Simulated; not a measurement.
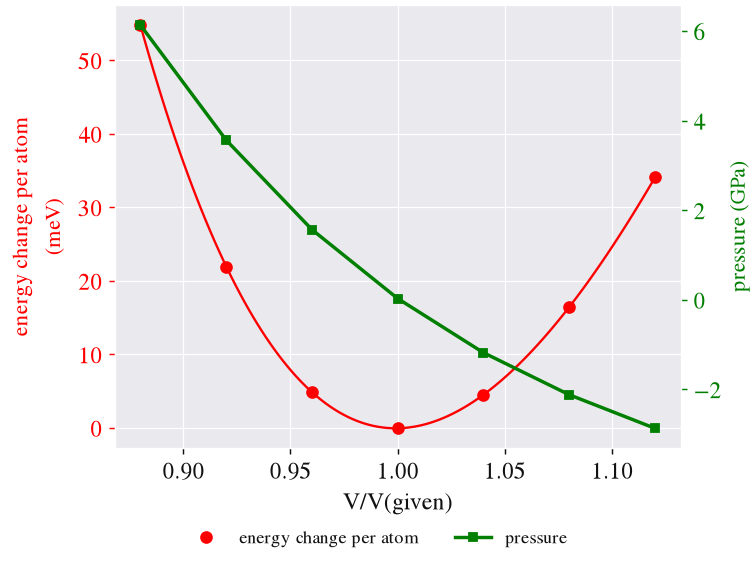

The picture above shows the energy change per atom and pressure against V/V(given) for In, space group P6_3/mmc (No. 194).

Structure:
```
CELL_PARAMETERS angstrom
3.40006 0.00000 0.00000
-1.70003 2.94454 0.00000
0.00000 0.00000 5.52601
ATOMIC_POSITIONS crystal
In 0.33333 0.66667 0.25000
In 0.66667 0.33333 0.75000
```

How it was computed, with an electronic-structure code: plane-wave DFT, scalar-relativistic PAW made under PBE with cores redone for the functional, no dispersion; the given relaxed cell is scaled uniformly, energy at zero smearing counts from the unscaled cell, pressure at the given Fermi-Dirac smearing is positive in compression. Level: PBE, no spin polarisation.

wave cutoff 420 eV; smearing width 0.1 eV; k mesh 12×12×7.

V(given) is 27.66 Å³/atom.

> What equilibrium volume and bulk modulus follow from the curve?

A third-order Birch–Murnaghan fit gives V0 = 27.64 Å³/atom, B0 = 34.3 GPa and B′ = 5.3.

> What does the pressure do across the range?

It falls from 6.14 GPa at V/V(given) 0.88 to −2.87 GPa at 1.12, and changes sign near 1.00.

Cost: 7 timed runs behind this (PBE equation of state; inputs of 2 atoms) took 4.2 to 5.6 s of wall time each (median 5.1 s), on one thread (processor not recorded). The program was a development build.
